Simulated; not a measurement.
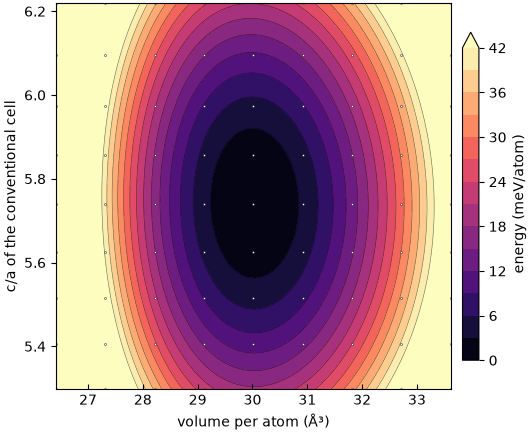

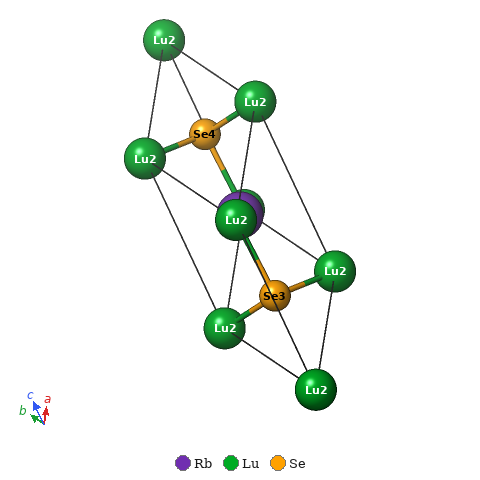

Energy landscape of RbLuSe2 (R-3m, No. 166; 4 atoms in the cell). The energy is mapped over volume and the cell's shape. First axis: volume per atom. Second axis: c/a of the conventional cell. Nothing is relaxed (fractional coordinates fixed). The grid has 9 × 9 points. Points are written as (first, second). All energies are given in meV/atom relative to the lowest grid point. Level of theory: DFT PBE, scalar-relativistic, plane waves, PAW. Settings: cutoff 420 eV, k-mesh 9×9×9, gaussian smearing 0.05 eV, no spin polarisation.

In the figure: filled contours, dots at the grid points, one colour for all values above the top of the scale. Between grid points the surface is interpolated. The second picture is the structure at the lowest point

Q: What does the map say about the system?

A: The lowest grid point is at (30.01 Å³, 5.740). It is the only kind of minimum in the scanned range. The highest grid point, (26.41 Å³, 5.298), lies 94 meV/atom above the lowest. Round the minimum the two coordinates are nearly uncoupled. The gap on the k-mesh is 2.0 eV at the lowest point and runs from 1.4 to 2.3 eV over the map.

Grid values (meV/atom):

```tsv
c/a of the conventional cell ↓, volume per atom →	26.41	27.31	28.21	29.11	30.01	30.91	31.81	32.72	33.62
6.219	93	59	37	25	21	25	35	51	72
6.096	85	50	28	15	12	15	26	41	62
5.975	79	44	21	9	5	9	19	34	55
5.856	76	41	18	5	1	5	15	30	51
5.740	75	40	17	4	0	4	13	29	49
5.626	77	42	18	5	1	5	15	30	50
5.514	81	45	22	9	5	8	18	34	54
5.405	87	51	28	15	11	14	24	40	60
5.298	94	59	36	23	19	22	32	48	68
```

Each point was launched as `dft run input.yaml --threads 4 --pin off --max-ram 10240MiB --backend cpu --events-out ev --progress --plain --runs-dir out`. The whole map (81 points run) took 9.7 min on 4 threads of Intel(R) Xeon(R) Platinum 8259CL CPU @ 2.50GHz (Skylake/Cascade Lake) (shared host).
